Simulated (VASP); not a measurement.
# Energy of NiO along an even scaling of the cell

System: NiO (F-43m, 2 atoms in the cell).
Method: Kohn-Sham DFT of a periodic cell, PBE, VASP PAW PBE potentials, recommended, spin-polarised (VASP 6.6.1).

The 7 runs differ only in the geometry, by an even scaling of the cell at fixed fractional positions. The structure was made by swapping elements on the sites of another compound; it need not be a known phase.

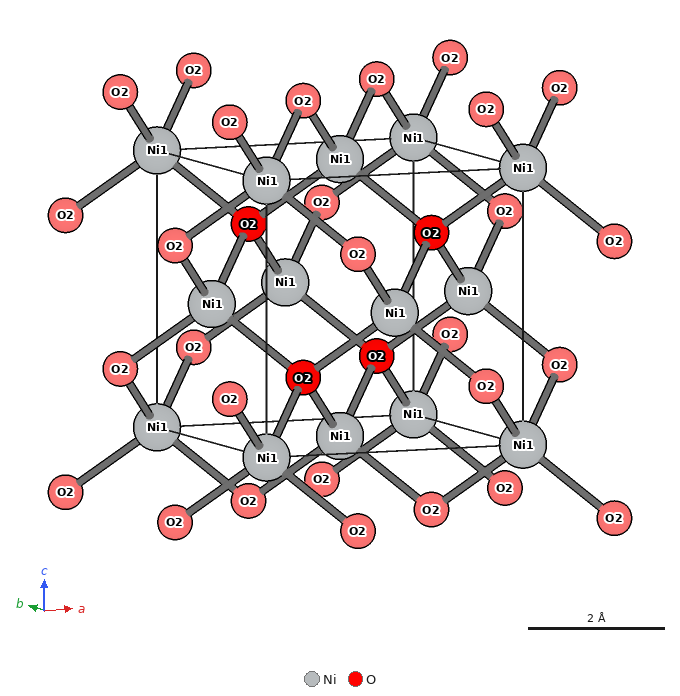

Figure 1. The structure of run 4 (ball-and-stick view of the cell 4 times as large as that of the calculation, set on its symmetry axes, seen slightly off an axis; neighbours outside the cell are drawn fainter; atoms are numbered from 1 in the order of the input).

### INCAR of run 4
```
  PREC = Accurate
  ENCUT = 520
  EDIFF = 1E-7
  ISMEAR = -1
  SIGMA = 0.05
  LREAL = False
  LASPH = True
  NELM = 100
  ALGO = Normal
  ISIF = 2
  LWAVE = False
  LCHARG = False
  ISPIN = 2
  MAGMOM = 1 0
  LORBIT = 11
  LMAXMIX = 4
  GGA = PE
  NBANDS = 19
```

### KPOINTS of run 4
```
regular mesh
0
Gamma
  11 11 11
```

### POSCAR of run 4
```
NiO
1.0
    0.0000000000      2.0621708800      2.0621708800
    2.0621708800      0.0000000000      2.0621708800
    2.0621708800      2.0621708800      0.0000000000
Ni O
1 1
Direct
    0.0000000000      0.0000000000      0.0000000000
    0.7500000000      0.7500000000      0.7500000000
```

Command:
```bash
cat potpaw_PBE.64/Ni/POTCAR potpaw_PBE.64/O/POTCAR > POTCAR
mpirun -np 1 vasp_std > vasp.out
```

Run 3 has the same physical settings and fractional positions; its lattice vectors (Å) are:
```
   0.000000    2.048330    2.048330
   2.048330    0.000000    2.048330
   2.048330    2.048330    0.000000
```

### Results, with one run withheld

```tsv
run	volume per atom (Å³)	free energy per atom, from the lowest run given (meV)	pressure (GPa)
1	8.243	407.18	87.37
2	8.419	316.70	77.65
3	8.594	?	?
4	8.769	165.57	60.56
5	8.945	103.11	53.33
6	9.120	48.13	46.79
7	9.296	0.00	40.88
```

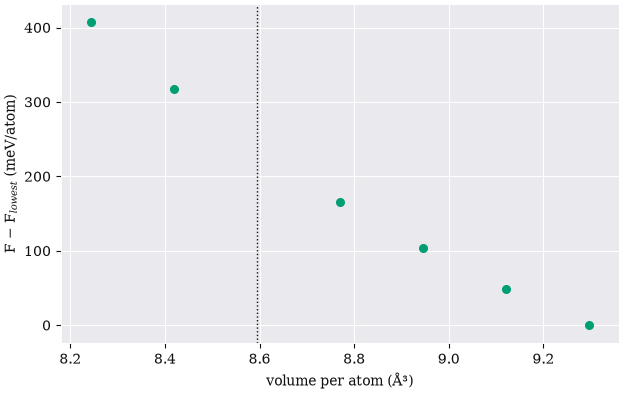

Figure 2. Free energy per atom of the runs given; the dotted line marks run 3.

Estimate the energy of run 3 from the others.

A cubic polynomial in V^(−2/3) (the Birch–Murnaghan form), fitted to the 6 runs given, misses them by at most 0.20 meV per atom. With x = V^(−2/3) − 0.23487 Å⁻², it reads F = 159.59 + 21080 x + 3.1316e+05 x² + 2.3173e+05 x³ (meV per atom). At run 3 it gives 236.60 meV per atom, and the run itself gives 236.43. The slope of the fit gives a pressure −dF/dV of 68.91 GPa there, and the run prints 68.67 GPa. The two needn't agree exactly: the fit is approximate, and the printed stress carries an error of its own. The fit has no minimum inside this range.

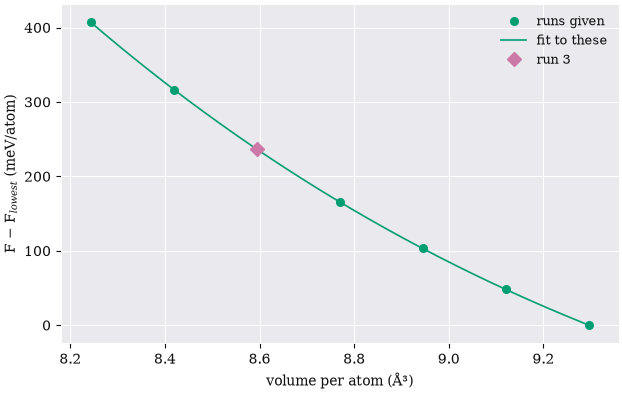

Figure 3. The fit and the withheld run.

### OSZICAR and lines of OUTCAR (run 3)
```
N       E                     dE             d eps       ncg     rms          rms(c)
DAV:   1     0.856369452092E+02    0.85637E+02   -0.71941E+03  4624   0.107E+03
DAV:   2    -0.834898767664E+01   -0.93986E+02   -0.82920E+02  4400   0.243E+02
DAV:   3    -0.133152509674E+02   -0.49663E+01   -0.47070E+01  4882   0.564E+01
DAV:   4    -0.133599243587E+02   -0.44673E-01   -0.44637E-01  4711   0.510E+00
DAV:   5    -0.133606270082E+02   -0.70265E-03   -0.70261E-03  4778   0.640E-01    0.239E+01
DAV:   6    -0.119650126384E+02    0.13956E+01   -0.13256E+01  4919   0.691E+01    0.202E+01
DAV:   7    -0.107453541468E+02    0.12197E+01   -0.50844E+00  4795   0.496E+01    0.996E+00
DAV:   8    -0.107031802483E+02    0.42174E-01   -0.15971E-01  5645   0.479E+00    0.422E+00
DAV:   9    -0.107008023846E+02    0.23779E-02   -0.11050E-02  5699   0.954E-01    0.788E-01
DAV:  10    -0.107001768919E+02    0.62549E-03   -0.14500E-03  5675   0.583E-01    0.775E-02
DAV:  11    -0.107002457834E+02   -0.68891E-04   -0.16501E-04  4660   0.122E-01    0.434E-02
DAV:  12    -0.107002937571E+02   -0.47974E-04   -0.26091E-05  4562   0.569E-02    0.458E-02
DAV:  13    -0.107002920688E+02    0.16883E-05   -0.71819E-06  4671   0.354E-02    0.888E-03
DAV:  14    -0.107002918498E+02    0.21903E-06   -0.15665E-06  5535   0.137E-02    0.560E-03
DAV:  15    -0.107002919775E+02   -0.12771E-06   -0.24724E-07  4344   0.679E-03    0.208E-03
DAV:  16    -0.107002919622E+02    0.15280E-07   -0.40395E-08  2713   0.273E-03
   1 F= -.10700292E+02 E0= -.10691998E+02  d E =-.165873E-01  mag=     0.9226
[... from OUTCAR:]
  free energy    TOTEN  =       -10.70029196 eV
  energy without entropy =      -10.68370468  energy(sigma->0) =      -10.69199832
 E-fermi :   9.3750     XC(G=0): -12.7981     alpha+bet :-14.7775
  free  energy   TOTEN  =       -10.7002919622 eV
  energy  without entropy=      -10.6837046815  energy(sigma->0) =      -10.69199832
```

Wall times with 2 atoms in the input: PBE equation of state (6 runs), 47 s to 1.8 min each; PBE single point, 78 s. They ran on one MPI rank of Intel Xeon Platinum 8375C (Ice Lake). Each time covers all that its run computed. The hosts were shared, so the times are rough.
